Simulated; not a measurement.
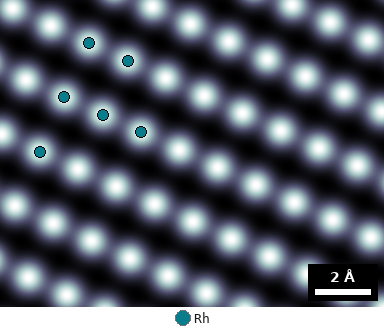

Dark-field STEM-like image of Rh (Im-3m, No. 229) along [110]. Simulation: incoherent imaging, intensity Z^1.6 per atom, probe width 1.03 Å, thin sample. The probe carries 15 % of its weight in a tail 2.5 times as wide. Structure used: the input geometry of an electronic-structure calculation (not necessarily at equilibrium); the starting structure was generated, so it need not be a known form of this composition.

Coloured dots in one corner mark the columns of the model.

### What can be read from this image?

The columns repeat on a rectangular net of 1.54 × 2.17 Å (plane group p2mm). All columns are alike (Rh). The shortest distance between visible columns is 1.54 Å in projection. Along the beam the structure repeats every 4.35 Å.

Run time: a run of the calculation behind this took 8.6 s (wall time) on 2 threads of AMD EPYC 7R43 (Zen 3), with a peak memory of 0.43 GiB. The host was shared, and the program was a development build.
